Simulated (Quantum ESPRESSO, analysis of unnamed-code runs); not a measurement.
# Li2O (Fm-3m), nudged elastic band: V_O hop (3.3 Å) (q = +2) (Quantum ESPRESSO)

How high is the barrier when O changes place in Li2O (Fm-3m)? The case: V_O hop (3.3 Å), charge +2, in a cell of 81 host atoms with 1 O taken out.

Calculated with Quantum ESPRESSO 7.5; Quantum ESPRESSO plane-wave DFT, PBEsol, GBRV 1.5 PBEsol potentials; nudged elastic band between two relaxed defect structures at fixed charge in a uniform background.

## 1. The structure

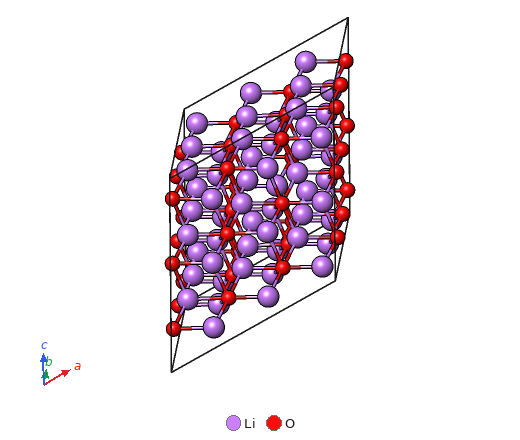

The cell as given, slightly off an axis (lithium purple, oxygen red). Some periodic images of atoms are drawn too.

The cell holds 80 atoms: 54 Li and 26 O. Cell: a = 9.719 Å, b = 9.719 Å, c = 9.719 Å, α = 60.0°, β = 60.0°, γ = 60.0°. It derives from Li2O (space group Fm-3m). Nearest the centre at fractional (0.500, 0.333, 0.667): Li31 at 1.14 Å, Li44 at 1.17 Å, O45 at 1.64 Å, Li13 at 2.53 Å, Li7 at 2.55 Å, Li40 at 2.56 Å, Li68 at 2.56 Å, Li35 at 2.57 Å. The cell carries charge +2.

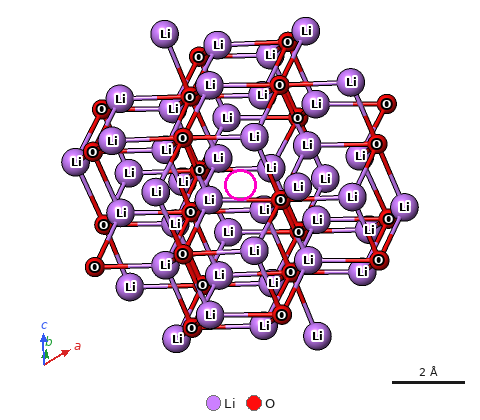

The atoms within 5 Å of the centre. A ring marks the middle of the ideal hop wherever no atom is near it.

The cell's shortest repeat is 9.7 Å.

## 2. Relaxation of the start point, charge +2

The ends come first: from an unrelaxed start the top is counted from too high an energy, and the barrier comes out too low. Small random displacements break the symmetry of the ideal sites, so that the defect can distort if it gains by it. The charge of +2 is set by the electron count, and a uniform background keeps the cell neutral. A width of 0.01 eV lets levels that lie close at the Fermi energy share an electron.

A first try with fixed occupations did not converge, so this run has a small smearing.

pw.in reads:

```
&CONTROL
  calculation = 'relax'
  prefix = 'pwscf'
  outdir = './tmp'
  pseudo_dir = './pseudo'
  tprnfor = .true.
  disk_io = 'low'
  nstep = 70
  forc_conv_thr = 0.00078
  etot_conv_thr = 0.0001
/
&SYSTEM
  ibrav = 0
  nat = 80
  ntyp = 2
  ecutwfc = 40
  ecutrho = 324
  nbnd = 162
  occupations = 'smearing'
  smearing = 'fd'
  degauss = 0.00073499
  tot_charge = 2
  nosym = .true.
/
&ELECTRONS
  conv_thr = 8d-08
  electron_maxstep = 100
  mixing_beta = 0.5
/
&IONS
  ion_dynamics = 'bfgs'
/
ATOMIC_SPECIES
Li     6.9400 li_pbesol_v1.4.uspp.F.UPF
O     15.9990 o_pbesol_v1.2.uspp.F.UPF
CELL_PARAMETERS angstrom
   0.0000000000    6.8725884295    6.8725884295
   6.8725884295    0.0000000000    6.8725884295
   6.8725884295    6.8725884295    0.0000000000
ATOMIC_POSITIONS crystal
Li     0.2531600291    0.2480987508    0.2508973536
Li     0.0858416196    0.0814753874    0.0808751192
O      0.0018879218   -0.0001549301    0.0017759278
Li     0.2482123979    0.2536304605    0.5817115972
Li     0.0803208497    0.0827896718    0.4171484024
O      0.0008645370   -0.0020259658    0.3313132529
Li     0.2530609854    0.2469264774    0.9163276554
Li     0.0845093775    0.0827414728    0.7467795406
O     -0.0020626062   -0.0017931099    0.6700353278
Li     0.2532780671    0.5810342754    0.2483826509
Li     0.0827727770    0.4203333803    0.0822658311
O     -0.0023247462    0.3316208371    0.0008854981
Li     0.2531539660    0.5803456809    0.5829609630
Li     0.0838853238    0.4147444531    0.4200084993
O      0.0024287328    0.3351709019    0.3306176780
Li     0.2476060624    0.5820061025    0.9170043159
Li     0.0817052379    0.4174871970    0.7531790882
O      0.0005836235    0.3304579124    0.6658352113
Li     0.2523029668    0.9132296455    0.2513716631
Li     0.0846554858    0.7462203336    0.0845393398
O     -0.0010272030    0.6687147304    0.0020667676
Li     0.2480340158    0.9147501694    0.5866852124
Li     0.0803382796    0.7515865911    0.4191840700
O      0.0013801729    0.6671129449    0.3351844055
Li     0.2485823739    0.9184349669    0.9138591582
Li     0.0807226075    0.7525833407    0.7483456437
O      0.0031846237    0.6661001509    0.6669645779
Li     0.5811576204    0.2482059996    0.2507153661
Li     0.4201051041    0.0809141313    0.0834794124
O      0.3364086723   -0.0007804666    0.0006350664
Li     0.5857805557    0.2494481287    0.5847271372
Li     0.4144167030    0.0845548198    0.4196274783
O      0.3366297381   -0.0000629610    0.3329325185
Li     0.5846959614    0.2462227332    0.9177875354
Li     0.4140965395    0.0832425594    0.7534400354
O      0.3330187888    0.0027816914    0.6634113940
Li     0.5822642147    0.5827989118    0.2536601259
Li     0.4177036384    0.4193920444    0.0801341949
O      0.3310612030    0.3359545573    0.0016909777
Li     0.5813472076    0.5832401040    0.5869165755
Li     0.4161078442    0.4160029458    0.4143152897
O      0.3305784925    0.3362889206    0.3320689382
Li     0.5816854292    0.5833538130    0.9147404496
Li     0.4166001266    0.4171664046    0.7528417251
O      0.3314345886    0.3309096336    0.6684862955
Li     0.5845986389    0.9140683666    0.2528816822
Li     0.4138170526    0.7488192408    0.0845064270
O      0.3311253478    0.6689161903   -0.0021559819
Li     0.5828989464    0.9154322506    0.5869917179
Li     0.4182947899    0.7478436240    0.4193406083
O      0.3364586955    0.6646208407    0.3342966780
Li     0.5867656340    0.9163937179    0.9140360989
Li     0.4155721889    0.7532188187    0.7505564092
O      0.3301646596    0.6665428484    0.6696505620
Li     0.9189292299    0.2505848368    0.2463923108
Li     0.7495190949    0.0867487075    0.0830604780
O      0.6665682197   -0.0001158418   -0.0029757615
Li     0.9149100483    0.2477670986    0.5840982563
Li     0.7510764523    0.0820845814    0.4196095378
O      0.6667703267    0.0031662466    0.3303432638
Li     0.9167538362    0.2525991840    0.9174071266
Li     0.7508567459    0.0839754144    0.7521475819
O      0.6666478013    0.0018923686    0.6631109204
Li     0.9129582168    0.5841874440    0.2519266473
Li     0.7486275542    0.4181175704    0.0805497574
O      0.6658117608    0.3315031991    0.0037268137
Li     0.9166094400    0.5798426103    0.5845723822
Li     0.7491117953    0.4198352163    0.4172037073
O      0.6701892206    0.3312595231    0.3334140028
Li     0.9144782404    0.5853703008    0.9189901474
Li     0.7507331962    0.4151804599    0.7532071225
Li     0.9140082950    0.9200217858    0.2501456884
Li     0.7491437462    0.7484219999    0.0870870561
O      0.6639834428    0.6696321201    0.0010879615
Li     0.9182990643    0.9190179147    0.5825512381
Li     0.7493944941    0.7533120980    0.4167373152
O      0.6681343672    0.6630311854    0.3336004674
Li     0.9170360980    0.9131455738    0.9173611270
Li     0.7481445429    0.7516325561    0.7526532889
O      0.6676525446    0.6659786062    0.6635542332
K_POINTS gamma
```

Command:

```
> OMP_NUM_THREADS=1 mpirun -n 4 pw.x -in pw.in > pw.out
```

The log of the run:

```text
[shortened: banners, details of potentials and solvers, and blank lines are left out]
     gamma-point specific algorithms are used
     one sub-group per band group will be used
     scalapack distributed-memory algorithm (size of sub-group:  2*  2 procs)
     bravais-lattice index     =            0
     lattice parameter (alat)  =      18.3668  a.u.
     unit-cell volume          =    4381.1448 (a.u.)^3
     number of atoms/cell      =           80
     number of atomic types    =            2
     number of electrons       =       316.00
     number of Kohn-Sham states=          162
     kinetic-energy cutoff     =      40.0000  Ry
     charge density cutoff     =     324.0000  Ry
     scf convergence threshold =      8.0E-08
     mixing beta               =       0.5000
     number of iterations used =            8  plain     mixing
     energy convergence thresh.=      1.0E-04
     force convergence thresh. =      7.8E-04
     Exchange-correlation= SLA  PW   PSX  PSC
                           (   1   4  10   8   0   0   0)
     nstep                     =           70
     crystal axes: (cart. coord. in units of alat)
               a(1) = (   0.000000   0.707107   0.707107 )
               a(2) = (   0.707107   0.000000   0.707107 )
               a(3) = (   0.707107   0.707107   0.000000 )
     PseudoPot. # 1 for Li read from file:
     li_pbesol_v1.4.uspp.F.UPF
     Pseudo is Ultrasoft, Zval =  3.0
     PseudoPot. # 2 for O  read from file:
     o_pbesol_v1.2.uspp.F.UPF
     Pseudo is Ultrasoft + core correction, Zval =  6.0
[...]
atomic species   valence    mass     pseudopotential
     Li                3.00     6.94000     Li( 1.00)
     O                 6.00    15.99900     O ( 1.00)
     No symmetry found
     site n.     atom                  positions (alat units)
         1        Li     tau(   1) = (   0.3528435   0.3564224   0.3544435  )
         2        Li     tau(   2) = (   0.1147991   0.1178865   0.1183110  )
         3        O      tau(   3) = (   0.0011462   0.0025907   0.0012254  )
         4        Li     tau(   4) = (   0.5906760   0.5868449   0.3548565  )
         5        Li     tau(   5) = (   0.3535096   0.3517639   0.1153366  )
         6        O      tau(   6) = (   0.2328413   0.2348852  -0.0008213  )
         7        Li     tau(   7) = (   0.8225449   0.8268826   0.3535445  )
         8        Li     tau(   8) = (   0.5865599   0.5878100   0.1182642  )
[...]
number of k points=     1  Fermi-Dirac smearing, width (Ry)=  0.0007
                       cart. coord. in units 2pi/alat
        k(    1) = (   0.0000000   0.0000000   0.0000000), wk =   2.0000000
     Dense  grid:   215632 G-vectors     FFT dimensions: ( 108, 108, 108)
     Smooth grid:    74755 G-vectors     FFT dimensions: (  75,  75,  75)
     starting charge     293.6563, renormalised to     316.0000
     Self-consistent Calculation
     iteration #  1     ecut=    40.00 Ry     beta= 0.50
     total energy              =   -1621.24786070 Ry
     estimated scf accuracy    <       2.52843172 Ry
     iteration #  2     ecut=    40.00 Ry     beta= 0.50
     total energy              =   -1620.98451564 Ry
     estimated scf accuracy    <       1.33260042 Ry
     iteration #  3     ecut=    40.00 Ry     beta= 0.50
     total energy              =   -1621.21149380 Ry
     estimated scf accuracy    <       0.56500781 Ry
[...]
[... 134 further cycles ...]
[...]
estimated scf accuracy    <       0.00000015 Ry
     iteration #  4     ecut=    40.00 Ry     beta= 0.50
     total energy              =   -1621.44906046 Ry
     estimated scf accuracy    <       0.00000003 Ry
     iteration #  5     ecut=    40.00 Ry     beta= 0.50
     total energy              =   -1621.44906046 Ry
     estimated scf accuracy    <          3.3E-09 Ry
     iteration #  6     ecut=    40.00 Ry     beta= 0.50
     End of self-consistent calculation
          k = 0.0000 0.0000 0.0000 (  9382 PWs)   bands (ev):
   -39.6417 -39.6204 -39.6189 -39.6169 -39.6001 -39.5985 -39.5973 -39.5802
   -39.3493 -39.2926 -39.2922 -39.2905 -39.2896 -39.2893 -39.2633 -39.2626
   -39.2621 -39.2456 -39.2358 -39.2358 -39.2350 -39.2116 -39.2054 -39.2048
   -39.2040 -39.2040 -39.2033 -39.2028 -39.1735 -39.1727 -39.1667 -39.1655
   -39.1563 -39.1551 -39.1550 -39.1355 -39.1308 -39.1300 -39.1296 -39.1262
   -39.1147 -39.1133 -39.1132 -39.0924 -39.0915 -39.0697 -39.0686 -39.0676
   -39.0480 -39.0235 -39.0143 -39.0125 -39.0115 -38.9496 -12.5343 -12.4463
   -12.4460 -12.4458 -12.4365 -12.4359 -12.4356 -12.4319 -12.4317 -12.3872
[...]
the Fermi energy is     3.9607 ev
!    total energy              =   -1621.44906046 Ry
     estimated scf accuracy    <          5.1E-10 Ry
     smearing contrib. (-TS)   =       0.00000000 Ry
     internal energy E=F+TS    =   -1621.44906046 Ry
     The total energy is F=E-TS. E is the sum of the following terms:
     one-electron contribution =    -715.64812192 Ry
     hartree contribution      =     425.72546689 Ry
     xc contribution           =    -371.67000670 Ry
     ewald contribution        =    -959.85639872 Ry
     convergence has been achieved in   6 iterations
     Forces acting on atoms (cartesian axes, Ry/au):
     atom    1 type  1   force =     0.00020597   -0.00033591   -0.00021139
     atom    2 type  1   force =    -0.00028661    0.00011524   -0.00060881
     atom    3 type  2   force =    -0.00000604    0.00073006   -0.00013692
     atom    4 type  1   force =     0.00004731    0.00009755   -0.00003598
     atom    5 type  1   force =     0.00045747    0.00022086   -0.00021333
     atom    6 type  2   force =    -0.00053996   -0.00010117   -0.00001543
     atom    7 type  1   force =    -0.00007529   -0.00022948    0.00018860
     atom    8 type  1   force =     0.00022378   -0.00000476    0.00001849
[...]
Total force =     0.004303     Total SCF correction =     0.000033
     Energy error            =      6.6E-05 Ry
     Gradient error          =      9.4E-04 Ry/Bohr
     number of scf cycles    =  14
     number of bfgs steps    =  13
     energy             old  =   -1621.4489944836 Ry
     energy             new  =   -1621.4490604628 Ry
     CASE: energy            _new < energy            _old
     new trust radius        =       0.0038996674 bohr
     new conv_thr            =       0.0000000008 Ry
ATOMIC_POSITIONS (crystal)
Li               0.2511264634        0.2490405375        0.2507693097
Li               0.0849951613        0.0791523106        0.0849837231
O                0.0015053387       -0.0015941115        0.0018797645
Li               0.2501735496        0.2495144856        0.5832825019
Li               0.0867846677        0.0785032315        0.4113719952
O                0.0016891765       -0.0016373803        0.3320575046
Li               0.2469019729        0.2430934802        0.9224330038
Li               0.0861497190        0.0783606448        0.7569363853
[...]
Self-consistent Calculation
     iteration #  1     ecut=    40.00 Ry     beta= 0.50
     total energy              =   -1621.44908907 Ry
     estimated scf accuracy    <       0.00002833 Ry
     iteration #  2     ecut=    40.00 Ry     beta= 0.50
     total energy              =   -1621.44909467 Ry
     estimated scf accuracy    <       0.00000111 Ry
     iteration #  3     ecut=    40.00 Ry     beta= 0.50
     total energy              =   -1621.44909501 Ry
     estimated scf accuracy    <       0.00000009 Ry
     iteration #  4     ecut=    40.00 Ry     beta= 0.50
     total energy              =   -1621.44909504 Ry
     estimated scf accuracy    <       0.00000002 Ry
     iteration #  5     ecut=    40.00 Ry     beta= 0.50
     total energy              =   -1621.44909504 Ry
     estimated scf accuracy    <          2.6E-09 Ry
     iteration #  6     ecut=    40.00 Ry     beta= 0.50
     End of self-consistent calculation
          k = 0.0000 0.0000 0.0000 (  9382 PWs)   bands (ev):
   -39.6403 -39.6188 -39.6173 -39.6154 -39.5986 -39.5970 -39.5960 -39.5787
   -39.3498 -39.2937 -39.2934 -39.2908 -39.2907 -39.2903 -39.2643 -39.2638
   -39.2634 -39.2452 -39.2369 -39.2365 -39.2362 -39.2101 -39.2063 -39.2060
   -39.2054 -39.2053 -39.2047 -39.2045 -39.1746 -39.1744 -39.1678 -39.1671
   -39.1567 -39.1563 -39.1562 -39.1342 -39.1316 -39.1315 -39.1312 -39.1234
   -39.1145 -39.1138 -39.1135 -39.0934 -39.0929 -39.0687 -39.0682 -39.0675
   -39.0441 -39.0209 -39.0118 -39.0109 -39.0104 -38.9475 -12.5349 -12.4471
   -12.4470 -12.4469 -12.4375 -12.4374 -12.4372 -12.4330 -12.4329 -12.3880
[...]
the Fermi energy is     3.9611 ev
!    total energy              =   -1621.44909504 Ry
     estimated scf accuracy    <          2.3E-10 Ry
     smearing contrib. (-TS)   =       0.00000000 Ry
     internal energy E=F+TS    =   -1621.44909504 Ry
     The total energy is F=E-TS. E is the sum of the following terms:
     one-electron contribution =    -715.64864726 Ry
     hartree contribution      =     425.72523447 Ry
     xc contribution           =    -371.67022132 Ry
     ewald contribution        =    -959.85546093 Ry
     convergence has been achieved in   6 iterations
     Forces acting on atoms (cartesian axes, Ry/au):
     atom    1 type  1   force =     0.00020689   -0.00009920   -0.00013488
     atom    2 type  1   force =     0.00005379   -0.00003421   -0.00024217
     atom    3 type  2   force =     0.00006401    0.00026870   -0.00006617
     atom    4 type  1   force =    -0.00017855    0.00006466   -0.00000972
     atom    5 type  1   force =     0.00036596    0.00013822   -0.00028955
     atom    6 type  2   force =    -0.00018746   -0.00012894   -0.00010482
     atom    7 type  1   force =    -0.00008580   -0.00009699    0.00009485
     atom    8 type  1   force =     0.00016829    0.00002354    0.00000083
[...]
Total force =     0.002896     Total SCF correction =     0.000032
     Energy error            =      3.5E-05 Ry
     Gradient error          =      5.1E-04 Ry/Bohr
     bfgs converged in  15 scf cycles and  14 bfgs steps
     (criteria: energy <  1.0E-04 Ry, force <  7.8E-04 Ry/Bohr)
     End of BFGS Geometry Optimization
     Final energy             =   -1621.4490950404 Ry
Begin final coordinates
ATOMIC_POSITIONS (crystal)
Li               0.2511264634        0.2490405375        0.2507693097
Li               0.0849951613        0.0791523106        0.0849837231
O                0.0015053387       -0.0015941115        0.0018797645
Li               0.2501735496        0.2495144856        0.5832825019
Li               0.0867846677        0.0785032315        0.4113719952
O                0.0016891765       -0.0016373803        0.3320575046
Li               0.2469019729        0.2430934802        0.9224330038
Li               0.0861497190        0.0783606448        0.7569363853
[...]
End final coordinates
   JOB DONE.
```

It took 11 min on 4 MPI ranks of Intel Xeon Platinum 8259CL at 2.50GHz (Skylake/Cascade Lake), shared host; peak memory 1.3 GiB; 45 min of CPU time.

The steps of the relaxation:

| step | energy less that of the first step (eV) |
| --- | --- |
| 0 | 0.0000 |
| 1 | -0.8973 |
| 2 | -1.7635 |
| 3 | -2.6057 |
| 4 | -3.0165 |
| 5 | -3.1074 |
| 6 | -3.2217 |
| 7 | -3.3390 |
| 8 | -3.3635 |
| 9 | -3.3746 |
| 10 | -3.3855 |
| 11 | -3.3928 |
| 12 | -3.3938 |
| 13 | -3.3947 |
| 14 | -3.3952 |

The atoms that moved most (Å):

| atom | dx | dy | dz | length |
| --- | --- | --- | --- | --- |
| Li31 | -0.189 | -0.208 | -0.199 | 0.344 |
| Li58 | -0.177 | 0.193 | 0.213 | 0.337 |
| Li62 | -0.204 | 0.172 | -0.199 | 0.333 |
| Li68 | -0.212 | -0.183 | 0.171 | 0.328 |
| Li44 | 0.168 | -0.202 | -0.191 | 0.325 |
| Li34 | 0.208 | 0.174 | -0.174 | 0.322 |
| Li40 | 0.166 | -0.191 | 0.198 | 0.322 |
| Li71 | 0.177 | 0.162 | 0.189 | 0.305 |

Neighbours of O45 at the end:

| atom | distance (Å) |
| --- | --- |
| Li44 | 1.889 |
| Li31 | 1.889 |
| Li17 | 2.005 |
| Li4 | 2.005 |
| Li35 | 2.022 |
| Li13 | 2.023 |
| Li41 | 2.026 |
| Li7 | 2.027 |

This step gave:

| Property | Result |
| --- | --- |
| highest filled level | 2.763 eV |
| lowest empty level | 5.367 eV |
| r.m.s. move of the farther half of the atoms | 0.03825 Å |
| largest move from the ideal geometry of this structure, a common shift of the far atoms taken out | 0.3394 Å |

The relaxation gained 3.395 eV and ended with a largest force component of 0.013 eV/Å.

(Part 1 of 3 ends here.)

[Logs are printed without paths, hosts, clocks, repeated set-up lines and the standing remarks that a program may print on its own settings, such as how far it seeks lower states.]

[Hosts, paths, dates, database ids (printed as entryN), source tags and the programs' standing remarks are cut or masked in the printed files.]
